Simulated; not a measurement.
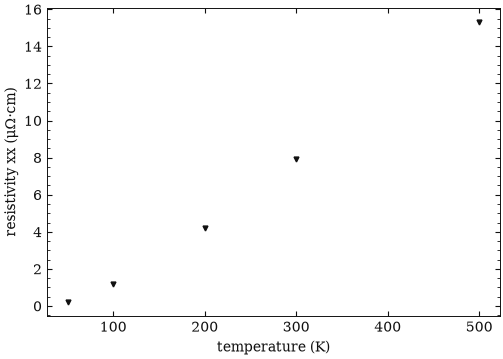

The plot gives the computed resistivity xx against temperature for HfB, space group Fm-3m (No. 225) (cell built by us, not taken from a database).

Starting cell:
```cif
data_structure
_symmetry_space_group_name_H-M 'P 1'
_symmetry_Int_Tables_number 1
_cell_length_a 3.3844
_cell_length_b 3.3844
_cell_length_c 3.3844
_cell_angle_alpha 60.000
_cell_angle_beta 60.000
_cell_angle_gamma 60.000
_cell_volume 27.41
loop_
_atom_site_label
_atom_site_type_symbol
_atom_site_fract_x
_atom_site_fract_y
_atom_site_fract_z
_atom_site_occupancy
Hf1 Hf 0.50000 0.50000 0.50000 1
B1 B 0.00000 0.00000 0.00000 1
```

Computed with an electronic-structure code: plane-wave density functional theory, PAW datasets, Methfessel-Paxton smearing 0.2 eV: resistivity and Hall coefficient from the Boltzmann equation with scattering by harmonic phonons alone, displaced supercell. Level: PBEsol, no spin polarisation.

- PAW set: soft_2
- wave cutoff: 420 eV
- k mesh: 12×12×12
- supercell: (2, 2, 2)
- fine mesh: 24×24×24

The resistivity zz equals the resistivity xx.

From this curve and the settings, what does the calculation give for the Hall coefficient at the same points?

The Hall coefficient falls from 16.61 ×10⁻¹¹ m³/C at temperature 50 K to 12.20 ×10⁻¹¹ m³/C at 500 K.

```csv
temperature (K),Hall coefficient (×10⁻¹¹ m³/C)
50,16.61
100,14.41
200,12.89
300,12.40
500,12.20
```

Caveats: no spin-orbit coupling, which matters for these elements; not converged in the fine mesh; small supercell, couplings not converged in it.

Cost: the PBEsol phonon run behind this took 2.4 min of wall time on 8 threads of Intel Xeon at 2.5 GHz (Skylake/Cascade Lake), with a peak memory of 2.1 GiB. Command: `dft run input.yaml --threads 8 --pin off --max-ram 15360MiB --backend cpu --events-out ev --progress --plain --runs-dir out`. The host was shared with other jobs. The program was a development build.
